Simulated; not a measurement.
```
CELL_PARAMETERS angstrom
4.29663 0.00000 0.00000
-2.14832 3.72099 0.00000
0.00000 0.00000 24.60000
ATOMIC_POSITIONS crystal
In 0.33333 0.66667 0.32025
As 0.66667 0.33333 0.34642
```

Started from the honeycomb monolayer prototype, which need not be the ambient phase.

All numbers below come from DFT, PBEsol, plane waves, PAW.

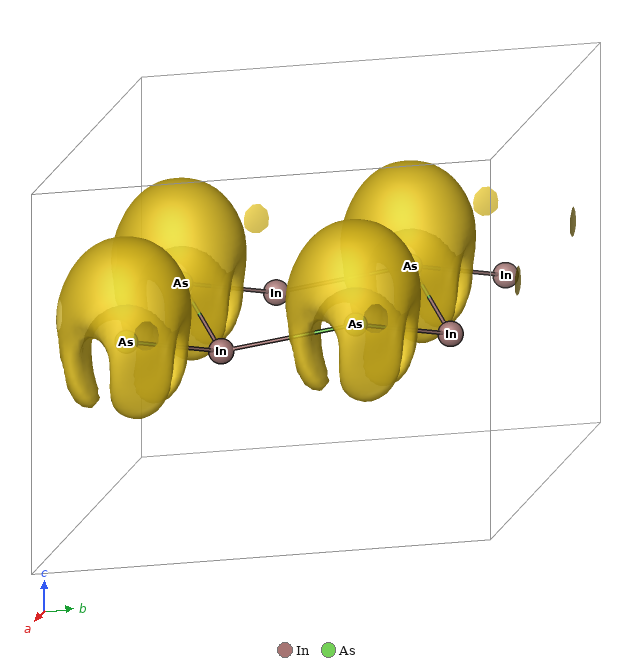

InAs (slab). Isosurface of the ELF at 0.65 (yellow), seen slightly off an axis. Only the valence region is drawn (cores and ρ < 0.01 e/Å³ removed). Sticks mark near contacts.

In a PAW calculation such maps are meaningful between the atoms, not at the nuclei.

> Describe the localisation domains.

The ELF exceeds this value in one region wrapped around As (its valence shell), counted in one cell of 2 atoms. Counts are for one cell; the picture repeats the cell along the surface. Profiles from the grid: In–As (2.56 Å): the ELF is about 0.55 at the midpoint.

Time and hardware: the PBEsol relaxation behind this (2 atoms in its input) needed 33 s (wall time) on one NVIDIA H100 GPU, with 2 threads of AMD EPYC 7R13 (Zen 3). The host was shared, and the program was a development build.
